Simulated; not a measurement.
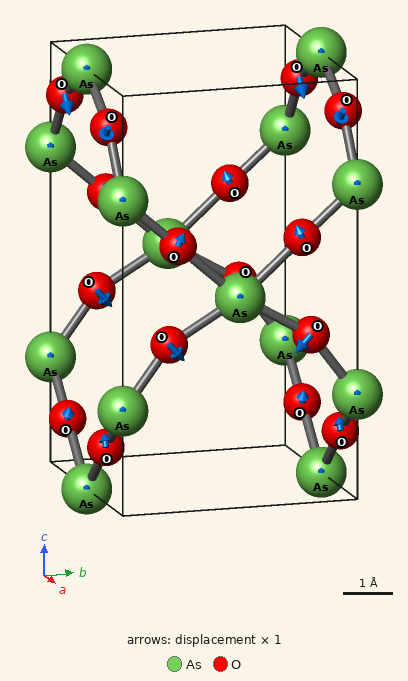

A relaxation of solid AsO2 (a generated structure, set up in P4_2mc) (coarse preliminary run). The starting structure is drawn; blue arrows show the displacements (the part carried along by the change of the cell is left out), at their true length.

The picture is a ball-and-stick view of the cell of the calculation, seen slightly off an axis.

These are results of an electronic-structure code, DFT PBE, scalar-relativistic, plane waves, PAW, not measurements. Settings: plane-wave cutoff 420 eV; k-point mesh 4 × 4 × 2; occupations gaussian; smearing width 0.1 eV; no spin polarisation; cell and atoms relaxed; force threshold 0.04 eV/Å; at most 70 steps.

Q: Which element moves most?

A: Oxygen: up to 0.51 Å, against 0.10 Å for arsenic.

Q: What happened in the run?

A: The largest moves relative to the cell, 0.51 Å, are those of O atoms. By element the largest moves are O 0.51 Å, As 0.10 Å. The volume changes by +24.4 %, with a = b 5.112 → 5.565 Å (+8.9 %), c 8.989 → 9.439 Å (+5.0 %). Among the contacts that change: As–O 1.789 → 1.955 Å, As–O 1.807 → 1.969 Å, As–O 1.597 → 1.711 Å, As–O 1.685 → 1.715 Å. Among the angles between lasting bonds that change: O–As–O 73.7° → 113.9°, O–As–O 119.7° → 86.9°, O–As–O 71.7° → 93.5°. The space group stays P4_2mc (No. 105). After 6 accepted moves (8 points after the start) the energy has fallen by 9.423 eV per cell of the calculation. Largest force component: 2.9 eV/Å at the start, 0.019 eV/Å at the end. The pressure goes from 28.78 to 0.28 GPa. The SCF was repeated twice at an unchanged geometry on a basis and grid sized afresh for the cell, which shifted the energy by 0.356 eV per cell of the calculation at most. Cost: 2.7 min on 1 thread of Arm Neoverse V1, with other jobs on the host, peak memory 0.52 GiB.
